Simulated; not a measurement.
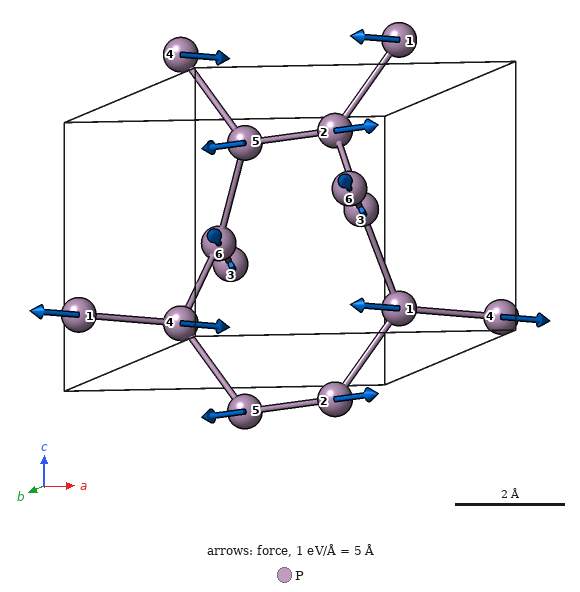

Starting geometry of crystalline P (a generated structure, set up in P6_222) (coarse preliminary run) with the computed forces as blue arrows. A ball-and-stick model of the cell of the calculation, seen from a free direction.

Level of theory: DFT PBE, scalar-relativistic, plane waves, PAW. Set-up: plane-wave cutoff 420 eV; k-point mesh 3 × 3 × 4; occupations gaussian; smearing width 0.1 eV; no spin polarisation; cell and atoms relaxed; force threshold 0.04 eV/Å; at most 70 steps.

Q: What follows when this structure is relaxed?

A: It isn't relaxed: the largest force vector, on P atoms, is 0.20 eV/Å. Measured relative to the changing cell, the final displacements run against the starting forces (cosine between the two patterns −1.00). After 3 accepted moves (4 points after the start) the energy has fallen by 108 meV per atom. The largest force component goes from 0.2 to 0.017 eV/Å. The pressure goes from 8.46 to 0.14 GPa. At 1 point the geometry stayed and the basis and grid were re-selected for the new cell (energy shift of 2.3 meV per atom at most each time). The largest moves relative to the cell, 0.037 Å, are those of P1, P2, P3, P4, P5 and P6. P3 goes along [−1 −2 0]. The drawn cell changes as follows: a = b 5.931 → 6.432 Å (+8.4 %), c 5.032 → 5.023 Å (−0.2 %); the volume changes by +17.4 %. Some distances before and after: P1–P2 2.054 → 2.151 Å. Among the angles between lasting bonds that change: P2–P1–P3 120.0° → 114.1°, P2–P1–P4 120.0° → 122.9°. The space group stays P6_222 (No. 180). Cost: 14 s on 1 thread of Arm Neoverse V2 (shared host), peak memory 0.34 GiB.
